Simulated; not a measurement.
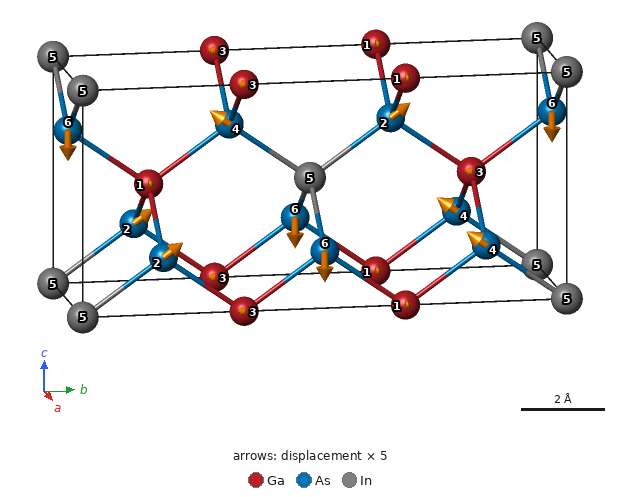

A relaxation of solid InGa$_{2}$As$_{3}$ (a generated structure, set up in Imm2). The starting structure is drawn; orange arrows show the displacements (the part carried along by the change of the cell is left out), 5 times their true length.

A ball-and-stick model of the conventional cell (2 times the calculation's cell), seen slightly off an axis. Lengths and directions refer to the drawn axes.

Level of theory: DFT, PBE, plane waves, PAW. (plane-wave cutoff 420 eV; k-point mesh 8 × 8 × 8; occupations fermi dirac; smearing width 0.02 eV; no spin polarisation; cell and atoms relaxed; force threshold 0.005 eV/Å)

**Atoms of which element are displaced furthest, and by how much?**

Arsenic: up to 0.15 Å, against 0.03 Å for gallium.

**What did the optimiser do to the structure, and how much energy did it gain?**

The atom that moves furthest relative to the cell is As6 (0.15 Å along −c). By element the largest moves are As 0.15 Å, Ga 0.03 Å. In stays in place. The volume changes by +13.9 %, with a 3.989 → 4.158 Å (+4.3 %), b 11.966 → 12.490 Å (+4.4 %), c 5.641 → 5.903 Å (+4.7 %). Near-neighbour distances that change, for instance: As2–In5 2.442 → 2.673 Å, In5–As6 2.442 → 2.643 Å, Ga1–As2 2.442 → 2.511 Å, As2–Ga3 2.442 → 2.491 Å. Among the angles between lasting bonds that change: Ga1–As6–Ga3 109.5° → 116.0°, In5–As6–In5 109.5° → 103.7°, As6–In5–As6 109.5° → 103.7°. The space group stays Imm2 (No. 44). Over 4 accepted moves (5 points after the start) the energy falls by 145 meV per atom. The largest force component goes from 2 to 0.0043 eV/Å. The pressure goes from 11.07 to 0.02 GPa. The SCF was repeated once at an unchanged geometry on a basis and grid sized afresh for the cell, which shifted the energy by 0.8 meV per atom at most. The run took 2 min on 2 threads of AMD EPYC 7R13 Processor (Zen 3) (shared host), peak memory 0.94 GiB.
